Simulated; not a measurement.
**Hg₂TeSe: density, localisation and related maps**

```
Se Te Hg
1.0
     4.51674    0.00000    0.00000
    -2.25837    3.91161    0.00000
     0.00000    0.00000   22.08703
Se Te Hg
3 3 6
Direct
  0.66667 0.33333 0.33285
  0.33333 0.66667 0.66619
  0.00000 0.00000 0.99952
  0.33333 0.66667 0.16748
  0.00000 0.00000 0.50081
  0.66667 0.33333 0.83415
  0.33333 0.66667 0.29605
  0.00000 0.00000 0.62938
  0.66667 0.33333 0.96271
  0.00000 0.00000 0.12029
  0.66667 0.33333 0.45362
  0.33333 0.66667 0.78695
```

Space group R3m; started from the ordered alloy on zincblende lattice prototype, which need not be the ambient phase.

Method: DFT, PBE, plane waves, PAW.

In a PAW calculation such maps are meaningful between the atoms, not at the nuclei.

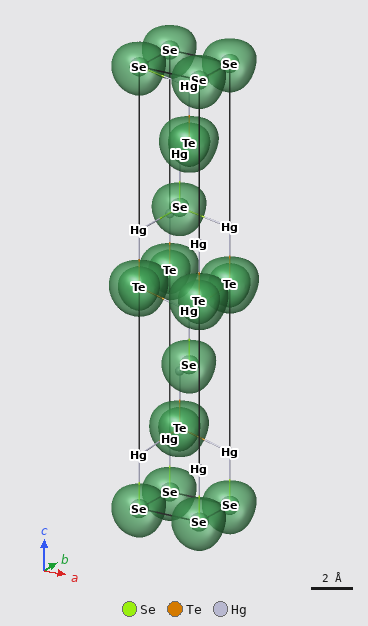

Figure 1. Isosurface of the ELF at 0.55 (green), seen slightly off an axis. Only the valence region is drawn (cores and ρ < 0.01 e/Å³ removed). Sticks mark near contacts.

### Identify the bonds, lone pairs and shells in this picture.

At this value the surface marks out three regions wrapped around Se (the valence shell of each) and three regions wrapped around Te (the valence shell of each), counted in one cell of 12 atoms. Any copies at cell faces, edges or corners count once. Profiles from the grid: Hg–Se (2.67 Å): the ELF is about 0.35 at the midpoint and 0.20 at its lowest between the atoms. Hg–Te (2.81 Å): the ELF is about 0.40 at the midpoint and 0.25 at its lowest between the atoms.

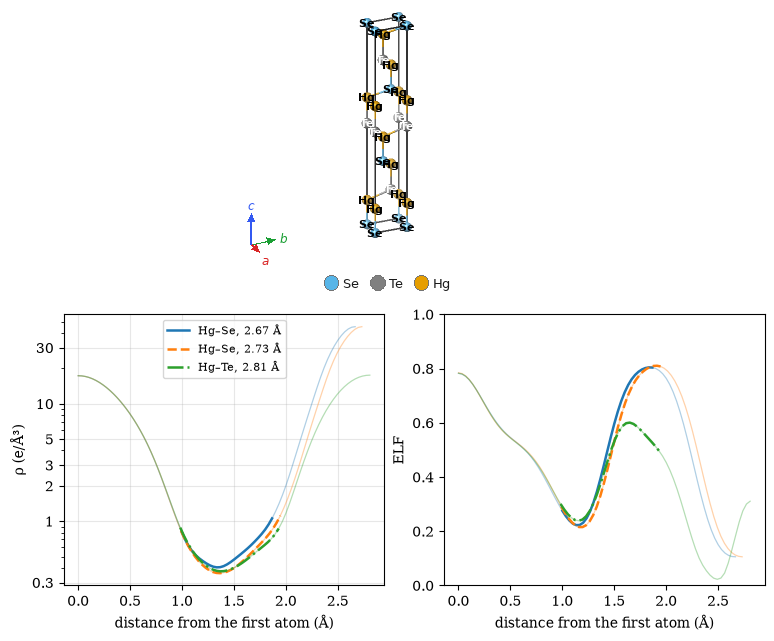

Figure 2. Valence pseudo-density and electron localisation function along straight lines between neighbouring atoms. Thin, pale parts lie inside the atomic spheres. The structure is drawn too.

### Compare the contacts.

Hg–Se (2.67 Å): ρ is about 0.4 e/Å³ halfway; the ELF is about 0.35 at the midpoint and 0.20 at its lowest between the atoms.
Hg–Se (2.73 Å): the density is about 0.36 e/Å³ at the midpoint; the ELF is about 0.35 at the midpoint and 0.20 at its lowest between the atoms.
Hg–Te (2.81 Å): the density is about 0.38 e/Å³ at the midpoint; the ELF is about 0.40 at the midpoint and 0.25 at its lowest between the atoms.

Cost: the PBE band structure behind this (4 atoms in its input) took 20 s on 2 threads (processor not recorded). Launch command: `dft run input.yaml --threads 2 --pin off --max-ram 2211MiB --backend cpu --events-out ev --progress --plain --runs-dir out`. The program was a development build.
